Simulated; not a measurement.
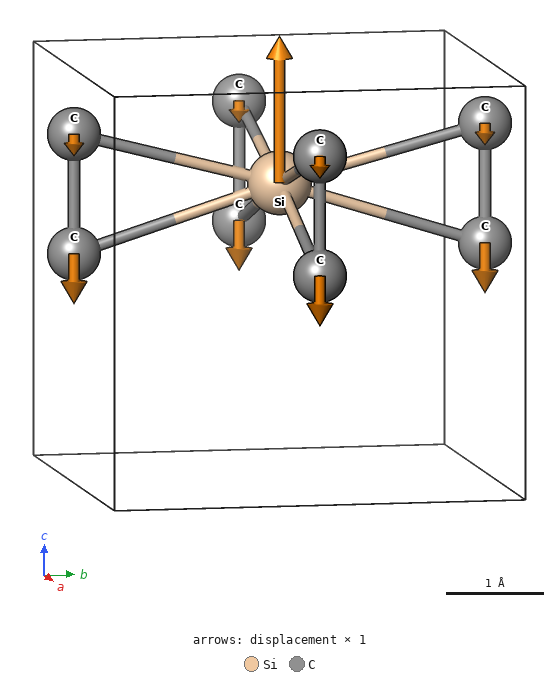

This is a relaxation of crystalline SiC4 (a generated structure, set up in P4mm) (coarse preliminary run). The starting structure is drawn; orange arrows show the displacements (the part carried along by the change of the cell is left out), at their true length.

The picture is a ball-and-stick view of the cell of the calculation, seen slightly off an axis.

All numbers below come from an electronic-structure code, DFT PBE, scalar-relativistic, plane waves, PAW.

Input file:
```yaml
crystal:
  lattice:
    - [4.338968, 0.0, 0.0]
    - [0.0, 4.338968, 0.0]
    - [0.0, 0.0, 4.32650111]
  atoms:
    - { symbol: Si, position: [0.5, 0.5, 0.71234733] }
    - { symbol: C, position: [0.0, 0.5, 0.84334201] }
    - { symbol: C, position: [0.5, 0.0, 0.84334201] }
    - { symbol: C, position: [0.0, 0.5, 0.55441116] }
    - { symbol: C, position: [0.5, 0.0, 0.55441116] }
basis:
  ecutwfc: 420
kpoints:
  mp_grid: { grid: [4, 4, 4] }
hamiltonian:
  xc: pbe
scf:
  occupations: { method: gaussian, width: 0.1 }
  lower_state_search: "off"
output:
  forces: true
  stress: true
  eigenvalues: true
relax:
  adjacent_minimum: "off"
  f_tol: 0.04
  max_steps: 70
  cell: { stress_tol: 0.4 }
```

Launched with:
```bash
dft run input.yaml --threads 1 --pin off --max-ram 2560MiB --backend cpu --events-out ev --progress --plain --runs-dir out
```

### What happened in the run?

The atom that moves furthest relative to the cell is Si1 (1.54 Å along +c). By element the largest moves are Si 1.54 Å, C 0.53 Å. Cell: a = b 4.339 → 3.114 Å (−28.2 %), c 4.327 → 3.969 Å (−8.3 %). Volume −52.7 %. Near-neighbour distances that change, for instance: Si1–C4 4.240 → 2.005 Å, Si1–C4 (another image) 2.275 → 3.123 Å, Si1–C2 2.242 → 2.005 Å, C2–C4 1.250 → 1.444 Å. Among the angles between lasting bonds that change: Si1–C3–C5 75.4° → 129.0°, C2–Si1–C2 150.7° → 101.9°, Si1–C3–Si1 150.7° → 101.9°. The space group (tolerance 0.01 Å) goes from P4mm (No. 99) to P4/mmm (No. 123). Over 27 accepted moves (33 points after the start) the energy falls by 682 meV per atom. Largest force component: 1.7 eV/Å at the start, 0.03 eV/Å at the end. Pressure: −4.28 GPa at the start and −0.14 GPa at the end. The line search rejected the trial steps at points 3, 21, 27, 31 of the run, counted from 0. The SCF was repeated twice at an unchanged geometry on a basis and grid sized afresh for the cell, which shifted the energy by 2.4 meV per atom at most. Cost: 90 s on 1 thread of Arm Neoverse V1, with other jobs on the host, peak memory 0.31 GiB.
